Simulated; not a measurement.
Consider Cu₃Ni.

Input file:

```
crystal:
  lattice:
    - [3.5936904615, 0.0, 0.0]
    - [0.0, 3.5936904615, 0.0]
    - [0.0, 0.0, 3.5936904615]
  atoms:
    - { symbol: Cu, position: [0.0, 0.5, 0.5] }
    - { symbol: Cu, position: [0.5, 0.0, 0.5] }
    - { symbol: Cu, position: [0.5, 0.5, 0.0] }
    - { symbol: Ni, position: [0.0, 0.0, 0.0] }
basis:
  ecutwfc: 420
kpoints:
  mp_grid: { grid: [14, 14, 14] }
hamiltonian:
  xc: pbe
scf:
  occupations: { method: gaussian, width: 0.1 }
output:
  forces: true
  stress: true
  eigenvalues: true
  write_density: true
  write_potential: true
  elf: true
  volumetric_format: npy
relax:
  adjacent_minimum: "off"
  f_tol: 0.01
  max_steps: 80
  cell: { stress_tol: 0.05 }
```

Launched as:

```sh
dft run input.yaml --threads 1 --pin off --max-ram 2560MiB --backend cpu --events-out ev --progress --plain --runs-dir out
```

Below, planes, directions and counts refer to the conventional cell (a = 3.60 Å, b = 3.60 Å, c = 3.60 Å, α = 90.00°, β = 90.00°, γ = 90.00°).

Space group Pm-3m; a structure generated by program, which may or may not match a known phase; computed without spin polarisation.

All numbers below come from an electronic-structure code, DFT PBE, scalar-relativistic, plane waves, PAW.

Q: What will maps of the valence pseudo-density and electron localisation function show?

A: Cu–Ni (2.54 Å): the density is about 0.28 e/Å³ at the midpoint; the ELF is about 0.25 at the midpoint; no shared electron pair shows on this line.

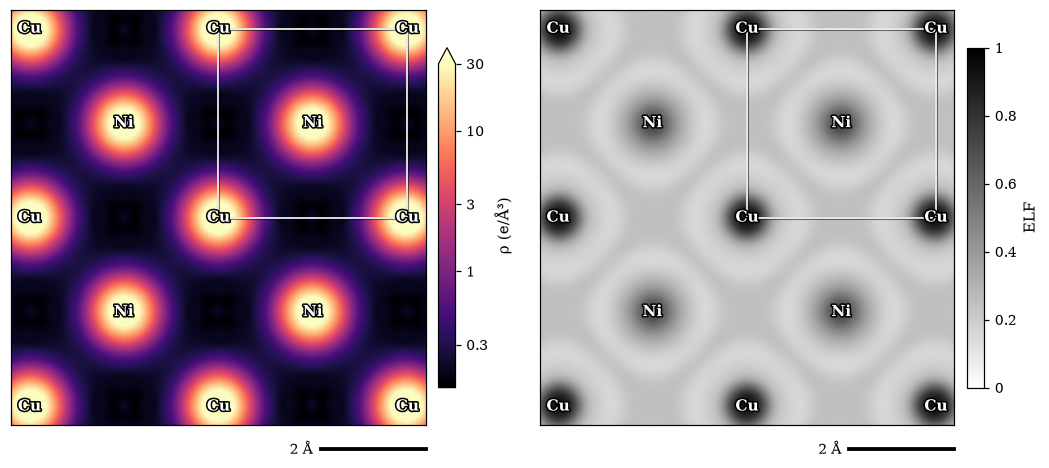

Computed valence pseudo-density and electron localisation function on the (001) plane of the conventional cell, in this order. 

Core electrons are frozen (PAW), and the valence fields are smoothed inside the atomic spheres.

The PBE cell relaxation behind this (4 atoms in its input) took 53 s on one thread of Arm Neoverse V2, with a peak memory of 0.47 GiB. The host was shared, so the time is rough. The program was a development build.
